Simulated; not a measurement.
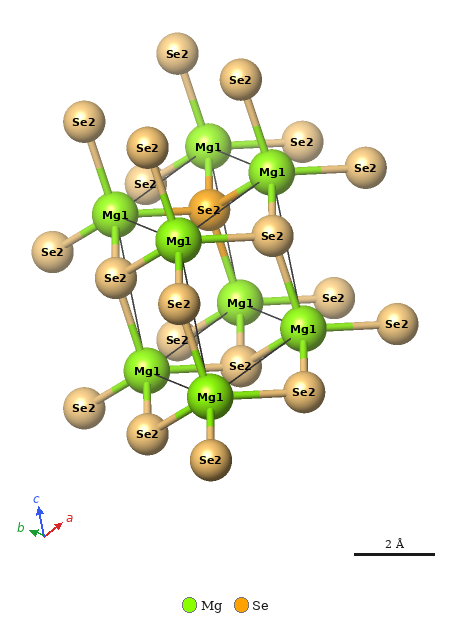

**Figure 1.** The structure as given in the input (ball-and-stick view of the reduced cell, seen slightly off an axis; neighbours outside the cell are drawn fainter; atoms are numbered from 1 in the order of the input). An atom can appear more than once, as a periodic image. Near neighbours in the periodic cell (some may lie outside the picture): Mg has 4 Se at 2.56 to 2.57 Å; Se has 4 Mg at 2.56 to 2.57 Å.

Band-structure calculation, with input and output: MgSe (part 1 of 2)

MgSe (R3m, 2 atoms in the cell), computed with DFT, HSE06, plane waves, PAW, no spin polarisation (unnamed code).

The structure was built on a prototype by a generator. The geometry comes from this level: r2SCAN (a point of a series of strains). It belongs to a series of runs on one base structure; here: epitaxial_111 strain -1.0%. Figures and captions count atoms from 1; the log counts them from 0 in places.

The program's output:
```
Warning: output.stress: scf.convergence.dr2_threshold = 1e-7 eV (the SCF's general default) is looser than the 2e-10 eV advised for a printed stress (1e-10 eV for each atom of the cell: 2). What an SCF threshold leaves in a stress goes as its square root, and in the free energy as the threshold itself, and one threshold admits the most on a small cell: of the crystals measured, under no hybrid functional and no lock of the moments, on runs that ended without the residual-converged pass, on stresses that held no estimate of that error, the worst erred by over 100 MPa in a component at 1e-7 eV an atom and by under 5 at 1e-10. Set scf.convergence.dr2_threshold to 2e-10 eV or tighter. The threshold is an SCF's pass mark: one that does not reach it within its budget of iterations ends unconverged, or closes short of it on a stop that the run arms, and scf.convergence.dr2_threshold's page says what that costs each kind of run
Warning: output.stress: scf.exx.energy_threshold = 1e-6 eV is looser than the 2e-8 eV advised for a stress under a hybrid functional (1e-8 eV for each atom of the cell: 2). Every SCF of the exchange loop can meet its threshold on dr2 while the loop round them stops early: no threshold on dr2 bounds what that leaves in the stress. Set scf.exx.energy_threshold to 2e-8 eV or tighter. The threshold is the loop's pass mark: a loop that does not reach it within its budget of cycles ends unconverged, and scf.exx.energy_threshold's page has the law
scf.n_extra_bands = 4 over 13 filled bands (N_el = 26.0): the run solves 17 bands
Engine: dft, x86_64-unknown-linux-gnu
Pseudopotentials: kind: paw
Pseudopotential: Mg, paw, valence charge 10, recommended cutoff 420 eV (normal), Mg.paw
Pseudopotential: Se, paw, valence charge 16, recommended cutoff 420 eV (normal), Se.paw
Functional definition: HSE06
  parameter a = 0.25
  parameter omega = 0.11/bohr
  exchange = pbe_x - a*pbe_x_sr(omega) + a*exact_x_sr(omega)
  correlation = pbe_c
davidson cushion auto → on  (no smearing: the cushion is to keep the highest requested band from converging to the state above it; pin scf.eigensolver.cushion to override)
Crystal: 2 atoms, lattice volume = 51.930 Å³
Basis set: ecut = 420 eV, 983 PW (Γ), exchange–correlation on 60×60×60 points (8 copies of the dense FFT grid, shifted against one another)
Bands: 17, of which v1, the nominal top of the filled ones, is band 13 counted from 1 (12 counted from 0)
Symmetry: 6 space group operations
Space group: R3m (ITA 160), of the structure as read, at distance tolerance 3.7e-5 Å
k-points: 32 of 216 (time reversal used)
Non-local potential: Mg, projectors of the file, l = 0: 3, l = 1: 2, l = 2: 1
Non-local potential: Se, projectors of the file, l = 0: 2, l = 1: 2, l = 2: 3, l = 3: 1
PAW form: soft (Blöchl's): semilocal exchange-correlation on the pseudo side does not see the compensation charge
PAW frozen core: Mg, regenerated for the run's functional, and the local potential with it (the file was generated under x = pbe(κ = 0.804, μ = 0.2195149727645171), c = pbe(β = 0.06672455060314922))
PAW frozen core: Se, regenerated for the run's functional, and the local potential with it (the file was generated under x = pbe(κ = 0.804, μ = 0.2195149727645171), c = pbe(β = 0.06672455060314922))
PAW one-centre angular grid: Mg, 110 points (default); XC on 96 Gauss nodes
PAW one-centre angular grid: Se, 590 points (default); XC on 64 Gauss nodes
Initial density: superposition of atomic densities (neutral atoms: chi_scale 0, normalization atom), corrected by the library's trained network
Initial wavefunctions: pseudopotential atomic-orbital guess
Functional: x = pbe(κ = 0.804, μ = 0.2195149727645171), c = pbe(β = 0.06672455060314922), warm-up for x = pbe(κ = 0.804, μ = 0.2195149727645171) + 0.25 (exact − pbe) at short range (hse, ω = 0.20786987370883472 Å⁻¹), c = pbe(β = 0.06672455060314922); HSE06 as pw.x's `hse` composes it (authors' and Libxc's form: `xc: wpbeh`)
SCF iter   1: F=—  HF=-7395.378784 eV  |F-HF|=—  |Δ(HF+E_count)|=         —  Δρ=6.26e-4  dr2=3.72e-4  ethr=1.77e-3  ⟨swp⟩=2.0  Hψ=3745  notcnv=0
preconditioner: auto → none  [insulator: Δε(μ)=2.651 eV  Ē_g=10.712 eV  n_scr=14 (ndim 8)  ℏωp=14.6 eV  f_vac=0.118]
iter 2 solved again at ethr=6.63e-8 eV; its pass at ethr=1.43e-6 eV (dr2=1.72e-5 eV) is discarded
SCF iter   2: F=-7395.378531 eV  HF=-7395.378545 eV  |F-HF|=1.44e-5  |Δ(HF+E_count)|=   2.39e-4  Δρ=2.59e-4  dr2=1.72e-5  ethr=6.63e-8  ⟨swp⟩=2.1  Hψ=2967  notcnv=0  defer=1
SCF 1 stopped early in 2 iterations: F = -7395.378531 eV  dr2 = 1.72e-5
  greatest PAW one-centre occupation: 1.000 electrons in one spin orbital (limit 2), on the Mg atom at site 0 (counted from 0), in its partial waves of l = 0
Initial density: handed on by an earlier stage of this run
Initial wavefunctions: those handed on with the density
Functional: x = pbe(κ = 0.804, μ = 0.2195149727645171) + 0.25 (exact − pbe) at short range (hse, ω = 0.20786987370883472 Å⁻¹), c = pbe(β = 0.06672455060314922); HSE06 as pw.x's `hse` composes it (authors' and Libxc's form: `xc: wpbeh`)
Exchange kernel: α = 0.2500, screened, ω = 0.2079 Å⁻¹, Wigner–Seitz truncation, v(0) = 1046.7834 eV·Å³, q-mesh 6×6×6, nearest image of the exchange supercell L = 24.98 Å, pair-density grid 15×15×15, without the augmentation charges, whose exchange is taken in its separable form by FFT convolution over the k-point mesh (sized by the pseudopotential files, 24×24×24 at the most), smooth part of the exact exchange by density-matrix convolution in up to 3.54 GiB of GPU memory as planned if the GPU has room (build and FFT work areas not counted)
Frozen-core exchange: fock
SCF iter   1: F=—  HF=-7397.386013 eV  |F-HF|=—  |Δ(HF+E_count)|=         —  Δρ=3.35e-3  dr2=3.89e-3  ethr=6.60e-7  ⟨swp⟩=7.4  Hψ=2651  notcnv=0
preconditioner: auto → none  [insulator: Δε(μ)=3.595 eV  Ē_g=12.147 eV  n_scr=14 (ndim 8)  ℏωp=14.6 eV  f_vac=0.116]
SCF iter   2: F=—  HF=-7397.379924 eV  |F-HF|=—  |Δ(HF+E_count)|=   6.09e-3  Δρ=1.60e-3  dr2=8.79e-4  ethr=6.60e-7  ⟨swp⟩=4.0  Hψ=2141  notcnv=0
SCF iter   3: F=—  HF=-7397.379772 eV  |F-HF|=—  |Δ(HF+E_count)|=   1.52e-4  Δρ=5.25e-4  dr2=3.27e-4  ethr=6.60e-7  ⟨swp⟩=3.0  Hψ=1586  notcnv=0
SCF iter   4: F=—  HF=-7397.383446 eV  |F-HF|=—  |Δ(HF+E_count)|=   3.67e-3  Δρ=4.17e-4  dr2=4.51e-5  ethr=2.61e-7  ⟨swp⟩=4.1  Hψ=2163  notcnv=0
SCF iter   5: F=—  HF=-7397.383427 eV  |F-HF|=—  |Δ(HF+E_count)|=   1.92e-5  Δρ=5.01e-5  dr2=3.75e-6  ethr=1.65e-7  ⟨swp⟩=3.0  Hψ=1569  notcnv=0
SCF iter   6: F=-7397.383459 eV  HF=-7397.383459 eV  |F-HF|=7.07e-8  |Δ(HF+E_count)|=   3.19e-5  Δρ=3.43e-5  dr2=4.13e-7  ethr=3.70e-9  ⟨swp⟩=4.1  Hψ=1968  notcnv=0
SCF 2 stopped early in 6 iterations: F = -7397.383459 eV  dr2 = 4.13e-7
  Residual-converged pass: ⟨swp⟩=3.0  Hψ=1193  notcnv=0  max |occ|·‖R‖ = 6.5e-6 eV (tolerance 6.7e-6 eV)  dr2=4.13e-7  dr2_onsite=1.60e-7  max |Δocc| = 0.0e0
hybrid outer 1: dexx = +3.974e-3 eV, tail = 5.16e-5 eV
Exchange kernel: α = 0.2500, screened, ω = 0.2079 Å⁻¹, Wigner–Seitz truncation, v(0) = 1046.7834 eV·Å³, q-mesh 6×6×6, nearest image of the exchange supercell L = 24.98 Å, pair-density grid 15×15×15, without the augmentation charges, whose exchange is taken in its separable form by FFT convolution over the k-point mesh (sized by the pseudopotential files, 24×24×24 at the most), smooth part of the exact exchange by density-matrix convolution in up to 3.54 GiB of GPU memory as planned if the GPU has room (build and FFT work areas not counted)
Frozen-core exchange: fock
SCF iter   1: F=—  HF=-7397.383518 eV  |F-HF|=—  |Δ(HF+E_count)|=         —  Δρ=3.50e-5  dr2=2.75e-7  ethr=9.92e-7  ⟨swp⟩=2.0  Hψ=1216  notcnv=0
preconditioner: auto → none  [insulator: Δε(μ)=3.635 eV  Ē_g=12.139 eV  n_scr=14 (ndim 8)  ℏωp=14.6 eV  f_vac=0.123]
SCF iter   2: F=—  HF=-7397.383518 eV  |F-HF|=—  |Δ(HF+E_count)|=   2.32e-7  Δρ=2.02e-5  dr2=1.00e-7  ethr=9.70e-10  ⟨swp⟩=4.1  Hψ=2206  notcnv=0
SCF iter   3: F=—  HF=-7397.383518 eV  |F-HF|=—  |Δ(HF+E_count)|=   1.52e-8  Δρ=7.19e-6  dr2=2.73e-8  ethr=2.96e-10  ⟨swp⟩=3.0  Hψ=1343  notcnv=0
SCF iter   4: F=—  HF=-7397.383518 eV  |F-HF|=—  |Δ(HF+E_count)|=   1.80e-7  Δρ=4.01e-6  dr2=4.45e-9  ethr=3.65e-11  ⟨swp⟩=4.4  Hψ=2126  notcnv=0
SCF iter   5: F=-7397.383518 eV  HF=-7397.383518 eV  |F-HF|=2.26e-10  |Δ(HF+E_count)|=   2.23e-9  Δρ=3.56e-7  dr2=7.64e-11  ethr=1.57e-11  ⟨swp⟩=3.0  Hψ=1547  notcnv=0
SCF 3 converged in 5 iterations: F = -7397.383518 eV  dr2 = 7.64e-11
  Residual-converged pass: ⟨swp⟩=3.0  Hψ=1345  notcnv=0  max |occ|·‖R‖ = 4.4e-7 eV (tolerance 4.4e-7 eV)  dr2=7.67e-11  dr2_onsite=3.95e-10  max |Δocc| = 0.0e0
```

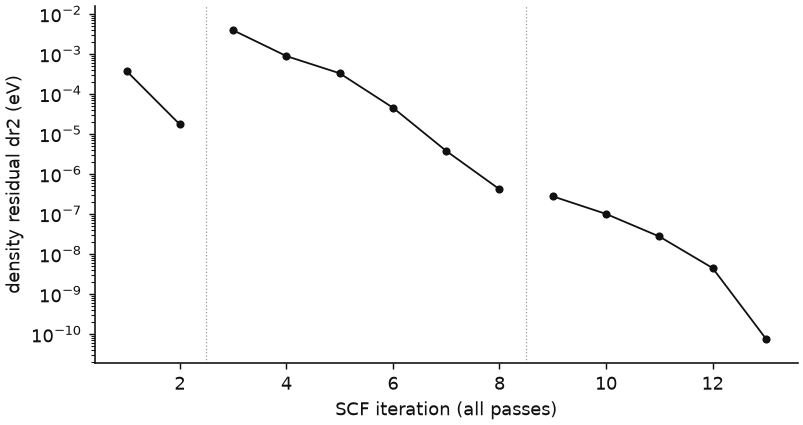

**Figure 2.** Convergence of the self-consistent field: density residual dr2 against the SCF iteration. The run starts with a semilocal functional; after that each stretch between dotted lines is one SCF of the hybrid functional between two exact rebuilds of the exchange operator by the outer loop. Early passes are stopped at a loose threshold. The passes take 2, 6 and 5 iterations.

```
hybrid outer 2: dexx = +2.050e-7 eV, tail = 1.70e-8 eV, Δε = 1.24e-3 eV (about 5.24e-5 eV left of the loop's levels), ΔF = 9.30e-5 eV/Å (tail 1.03e-4)
NSCF: frozen V_eff on 6 k-points
hybrid SCF converged: 2 outer / 11 inner (+2 warm-up), last move |dexx| = 2.05e-7 eV, tail = 1.70e-8 eV
Stability not checked: this state was not tested for a lower state beside it, because the functional holds exact exchange (a hybrid, or Hartree-Fock), whose exchange loop this test does not read (fock_operator; see scf.lower_state_search)
Free energy (F): -7397.383518 eV
Frozen-core exchange: fock
Harris-Foulkes:  -7397.383518 eV  (|F-HF|=2.26e-10)
Internal energy: -7397.383518 eV  (E = F + TS)
E sigma→0 (E₀):  -7397.383518 eV
Fermi energy:    3.667695 eV
--- Per-component energies (eV) ---
  E_band       = -853.246157
  E_kinetic    = 195.445124
  E_local      = -4393.502277  (includes V_loc(G=0)·N_el)
  E_nonlocal   = -502.541853
  E_hartree    = 1937.746909
  E_xc         = -108.274658
  E_vxc        = -109.996002  (∫ρ·V_xc dr)
  E_exx        = -119.889395  (= α·E_x^exact, valence–valence)
  E_paw        = -2108.907299  (= ΣΔE_a)
  E_vpaw       = 321.633682  (= ΣTr[D̂ρ^β])
  E_aug_tail   = -0.000595  (compensation charges beyond the density's cutoff)
  E_ewald      = -2296.353614
  E_core_change = -1.105861  (= ΣΔE_core)
  E_smearing   = -0.000000  (= −TS)
  E_closure    = 0.000000  (closes the sum)
  Σ components = -7397.383518   (vs F -7397.383518, Δ=-9.09e-13)
--- Forces (eV/Å), atoms counted from 1 ---
  atom   1  Mg     0.00007357     0.00007357     0.00007357
  atom   2  Se    -0.00007691    -0.00007691    -0.00007691
  max |Σ_I F_I| component: 3.35e-6 eV/Å
--- Stress (GPa, compression-positive) ---
        0.789408      -0.305062      -0.305062
       -0.305062       0.789408      -0.305062
       -0.305062      -0.305062       0.789408
  P = ⅓ Tr σ = 0.7894 GPa (7.894 kbar)
--- Band table (eV; the first three rows and the last of 32) ---
  k-point 0: bands = ["-75.6268", "-45.4441", "-45.4419", "-45.4419", "-45.4373", "-45.4373", "-40.5199", "-40.5199", "-40.5183", "-9.0833", "3.5534", "3.6677", "3.6677", "7.3032", "11.7489", "11.9749", "11.9749"]
  k-point 1: bands = ["-75.6268", "-45.4441", "-45.4419", "-45.4418", "-45.4372", "-45.4372", "-40.5205", "-40.5200", "-40.5184", "-8.9342", "2.4185", "3.4587", "3.5490", "8.3917", "11.7419", "12.0642", "12.2391"]
  k-point 2: bands = ["-75.6267", "-45.4440", "-45.4419", "-45.4416", "-45.4372", "-45.4372", "-40.5217", "-40.5203", "-40.5187", "-8.6041", "0.7916", "3.2636", "3.3343", "8.9607", "11.8484", "11.9662", "12.5344"]
  k-point 31: bands = ["-75.6267", "-45.4437", "-45.4418", "-45.4418", "-45.4373", "-45.4373", "-40.5206", "-40.5204", "-40.5204", "-8.4543", "0.0818", "3.2888", "3.2888", "8.9989", "11.7527", "11.7527", "12.9759"]
```

The HSE06 single point behind this (2 atoms in its input) took 32 s of wall time on one NVIDIA H100 GPU, with 2 threads of AMD EPYC 7R13 (Zen 3). The host was shared, so the time is rough. The unnamed code was a development build.
